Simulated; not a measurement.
# Si$_{2}$N$_{2}$O: a failed or faulty run and its cure

System: Si$_{2}$N$_{2}$O (10 atoms in the cell).
Method of run 1: DFT, PBE, plane waves, PAW, no spin polarisation.

The structure is a generated one, with these elements put on the sites of a known structure type; it need not be a known phase. The run did not end well. Text and figures count atoms from 1; the logs count them from 0 in places.

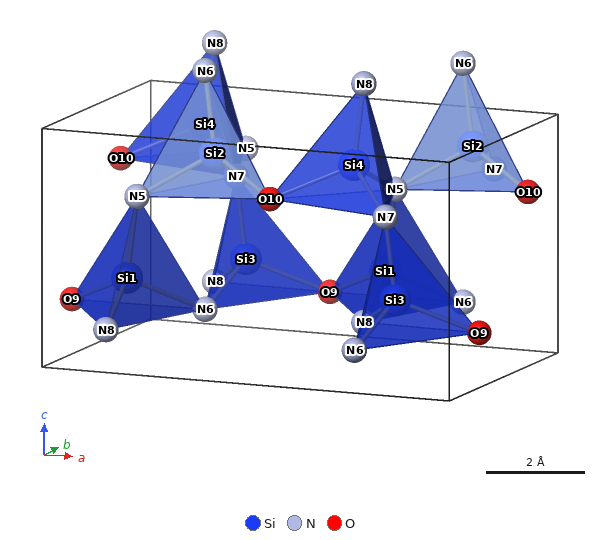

**Figure 1.** The input geometry (polyhedral view of the cell 2 times as large as that of the calculation, set on its symmetry axes, seen slightly off an axis; polyhedra are completed across the faces of the cell; atoms are numbered from 1 in the order of the input).

## Input, run 1
```yaml
crystal:
  lattice:
    - [4.553828, 2.806252, 0.0]
    - [4.553828, -2.806252, 0.0]
    - [0.0, 0.0, -4.989985]
  atoms:
    - { symbol: Si, position: [0.314, 0.028, 0.63] }
    - { symbol: Si, position: [0.686, 0.972, 0.13] }
    - { symbol: Si, position: [0.972, 0.686, 0.63] }
    - { symbol: Si, position: [0.028, 0.314, 0.13] }
    - { symbol: "N", position: [0.338, 0.052, 0.286] }
    - { symbol: "N", position: [0.662, 0.948, 0.786] }
    - { symbol: "N", position: [0.948, 0.662, 0.286] }
    - { symbol: "N", position: [0.052, 0.338, 0.786] }
    - { symbol: O, position: [0.276, 0.724, 0.77] }
    - { symbol: O, position: [0.724, 0.276, 0.27] }
  symmetry: { tolerance: 0.0003 }
kpoints:
  mp_grid: { grid: [4, 4, 4], shift: [0, 0, 0] }
magnetization:
  spin_polarized: false
scf:
  occupations: { method: fermi_dirac, width: 0.0127 }
  max_iter: 5
hamiltonian:
  pseudopotentials: { kind: paw }
  xc: pbe
basis:
  ecutwfc: 420
output:
  forces: true
  stress: true
  eigenvalues: true
```

Command:
```bash
dft run input.yaml --threads 1 --pin off --max-ram 2560MiB --backend cpu --events-out ev --progress --plain --runs-dir out
```

Hardware: 1 thread of Intel Xeon (Granite Rapids), 128 GiB of memory available, shared host.

## Output, shortened to warnings, some set-up lines, iterations and results (run 1)
```
Error: did not converge after 5 iterations: dr2 = 6.90e-6 (threshold 1.00e-7), under the density mixer `msr1`, which `scf.mixing.algorithm: auto` chose by the deck's other keys (type `scf.mixing.algorithm: msr1` to keep it); raise `scf.max_iter`, which need not help a stalled SCF, or adjust the mixing (`scf.mixing`) or, under a smearing, its width (`scf.occupations.width`, in either direction: …
Basis set: ecut = 420 eV, 2503 PW (Γ), exchange–correlation on 72×72×72 points (8 copies of the dense FFT grid, shifted against one another)
Symmetry: 4 space group operations
k-points: 21 of 64 (time reversal used)
Initial density: superposition of atomic densities (neutral atoms: chi_scale 0, normalization atom), corrected by the library's trained network
[...]
SCF iter   1: F=—  HF=-5222.080502 eV  |F-HF|=—  |Δ(HF+E_count)|=         —  Δρ=3.51e-3  dr2=1.76e-2  ethr=1.77e-3  ⟨swp⟩=7.4  Hψ=3853  notcnv=0  defer=2
SCF iter   2: F=—  HF=-5222.078556 eV  |F-HF|=—  |Δ(HF+E_count)|=   1.95e-3  Δρ=2.01e-3  dr2=2.78e-3  ethr=3.67e-5  ⟨swp⟩=3.3  Hψ=1429  notcnv=0  defer=87
SCF iter   3: F=—  HF=-5222.078597 eV  |F-HF|=—  |Δ(HF+E_count)|=   4.11e-5  Δρ=8.28e-4  dr2=6.31e-4  ethr=5.79e-6  ⟨swp⟩=6.7  Hψ=4249  notcnv=0
SCF iter   4: F=—  HF=-5222.078906 eV  |F-HF|=—  |Δ(HF+E_count)|=   3.09e-4  Δρ=3.16e-4  dr2=1.05e-4  ethr=1.32e-6  ⟨swp⟩=4.9  Hψ=3860  notcnv=0
SCF iter   5: F=—  HF=-5222.078792 eV  |F-HF|=—  |Δ(HF+E_count)|=   1.14e-4  Δρ=7.24e-5  dr2=6.90e-6  ethr=2.20e-7  ⟨swp⟩=8.3  Hψ=4437  notcnv=0
automatic band count: iteration 5 solves 34 bands in place of 33: the SCF can't look for a level among the bands left out, or has no iteration left to take one in, so it keeps every band
[...]
```

### What should be changed in this input?

A setting was made wrong on purpose: too few SCF iterations. The cap is below what the field needs. The run did not converge: “did not converge after 5 iterations: dr2 = 6.90e-6 (threshold 1.00e-7), under the density mixer `msr1`, which `scf.mixing.algorithm: auto` chose by the deck's other keys (type `scf.mixing.algorithm: msr1` to keep it) …” Its last values are not results. Likely cause: The residual was still falling when the limit of 5 iterations cut the run off.

A run of the same system that converges differs from this input as follows (lines with − go, lines with + come):
```diff
-  max_iter: 5
```

## Output, shortened to warnings, some set-up lines, iterations and results (run 2)
```
Basis set: ecut = 420 eV, 2503 PW (Γ), exchange–correlation on 72×72×72 points (8 copies of the dense FFT grid, shifted against one another)
Symmetry: 4 space group operations
k-points: 21 of 64 (time reversal used)
Initial density: superposition of atomic densities (neutral atoms: chi_scale 0, normalization atom), corrected by the library's trained network
[...]
SCF iter   1: F=—  HF=-5222.080502 eV  |F-HF|=—  |Δ(HF+E_count)|=         —  Δρ=3.51e-3  dr2=1.76e-2  ethr=1.77e-3  ⟨swp⟩=7.4  Hψ=3853  notcnv=0  defer=2
SCF iter   2: F=—  HF=-5222.078556 eV  |F-HF|=—  |Δ(HF+E_count)|=   1.95e-3  Δρ=2.01e-3  dr2=2.78e-3  ethr=3.67e-5  ⟨swp⟩=3.3  Hψ=1429  notcnv=0  defer=87
SCF iter   3: F=—  HF=-5222.078595 eV  |F-HF|=—  |Δ(HF+E_count)|=   3.89e-5  Δρ=8.28e-4  dr2=6.31e-4  ethr=5.79e-6  ⟨swp⟩=2.1  Hψ=1064  notcnv=0  defer=66
SCF iter   4: F=—  HF=-5222.078905 eV  |F-HF|=—  |Δ(HF+E_count)|=   3.10e-4  Δρ=3.08e-4  dr2=1.01e-4  ethr=1.31e-6  ⟨swp⟩=2.4  Hψ=1133  notcnv=0  defer=66
SCF iter   5: F=—  HF=-5222.078924 eV  |F-HF|=—  |Δ(HF+E_count)|=   1.93e-5  Δρ=7.15e-5  dr2=6.94e-6  ethr=2.11e-7  ⟨swp⟩=2.0  Hψ=1004  notcnv=0  defer=66
SCF iter   6: F=—  HF=-5222.078796 eV  |F-HF|=—  |Δ(HF+E_count)|=   1.28e-4  Δρ=2.30e-5  dr2=5.97e-7  ethr=1.45e-8  ⟨swp⟩=2.3  Hψ=1038  notcnv=0  defer=66
SCF iter   7: F=-5222.078796 eV  HF=-5222.078796 eV  |F-HF|=3.39e-9  |Δ(HF+E_count)|=   3.09e-7  Δρ=8.99e-6  dr2=8.74e-8  ethr=2.08e-10  ⟨swp⟩=10.8  Hψ=3551  notcnv=0
SCF 1 converged in 7 iterations: F = -5222.078796 eV  dr2 = 8.74e-8
SCF converged after 7 iterations
Free energy (F): -5222.078796 eV
Harris-Foulkes:  -5222.078796 eV  (|F-HF|=3.39e-9)
Internal energy: -5222.078796 eV  (E = F + TS)
E sigma→0 (E₀):  -5222.078796 eV
Fermi energy:    6.280046 eV
--- Per-component energies (eV) ---
  E_band       = -86.736905
  E_kinetic    = 1038.733122
  E_local      = -2034.646548  (includes V_loc(G=0)·N_el)
  E_nonlocal   = 367.295485
  E_hartree    = 689.037648
  E_xc         = -607.629614
  E_vxc        = -679.822452  (∫ρ·V_xc dr)
  E_paw        = -2874.778558  (= ΣΔE_a)
  E_vpaw       = -156.377480  (= ΣTr[D̂ρ^β])
  E_aug_tail   = 0.005164  (compensation charges beyond the density's cutoff)
  E_ewald      = -1800.095496
  E_smearing   = -0.000000  (= −TS)
  E_closure    = 0.000000  (closes the sum)
  Σ components = -5222.078796   (vs F -5222.078796, Δ=0.00e0)
--- Forces (eV/Å), atoms counted from 1 ---
  atom   1  Si    -0.98550747     1.66936647    -2.32603560
  atom   2  Si     0.98550747    -1.66936647    -2.32603560
  atom   3  Si     0.98550747     1.66936647    -2.32603560
  atom   4  Si    -0.98550747    -1.66936647    -2.32603560
  atom   5  N      0.88867622    -0.48530060     0.77372073
  atom   6  N     -0.88867622     0.48530060     0.77372073
  atom   7  N     -0.88867622    -0.48530060     0.77372073
  atom   8  N      0.88867622     0.48530060     0.77372073
  atom   9  O      0.00000000    -3.23807193     3.10444140
  atom  10  O      0.00000000     3.23807193     3.10444140
  max |Σ_I F_I| component: 3.77e-4 eV/Å
--- Stress (GPa, compression-positive) ---
      -25.016989       0.000000       0.000000
        0.000000     -22.233585       0.000000
        0.000000       0.000000     -16.934421
  P = ⅓ Tr σ = -21.3950 GPa (-213.950 kbar)
```

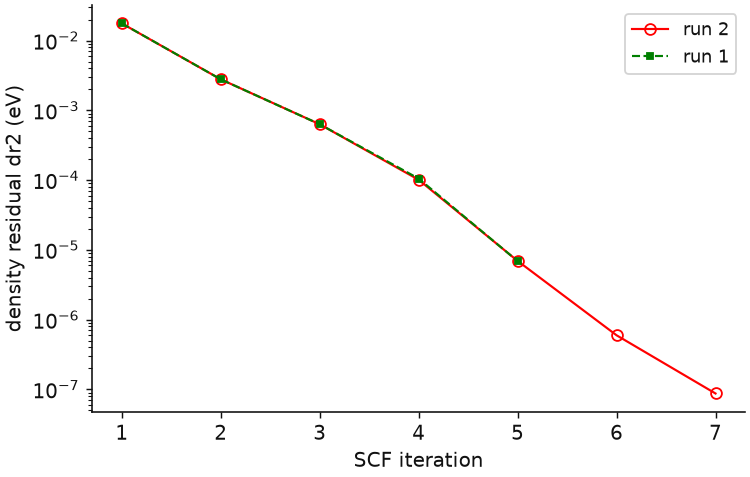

**Figure 2.** Convergence of the two runs: density residual dr2 against the SCF iteration. Run 2 takes 7 iterations in all, and run 1 stops after 5.

## The two runs side by side

```csv
quantity,run 1,run 2
outcome,not converged,converged
free energy per atom (eV),–,−522.2079
gap on the mesh (eV),–,3.81
pressure (GPa),–,−21.39
volume per atom (Å³),–,12.75
largest force (eV/Å),–,4.486
SCF iterations,–,7
irreducible k-points,–,21
plane waves at Γ,–,2503
wall time (shared host),4.6 s,4.1 s
```

Notes on run 2: The cell is under a tension of 21 GPa at this level, so it is not at its equilibrium volume.
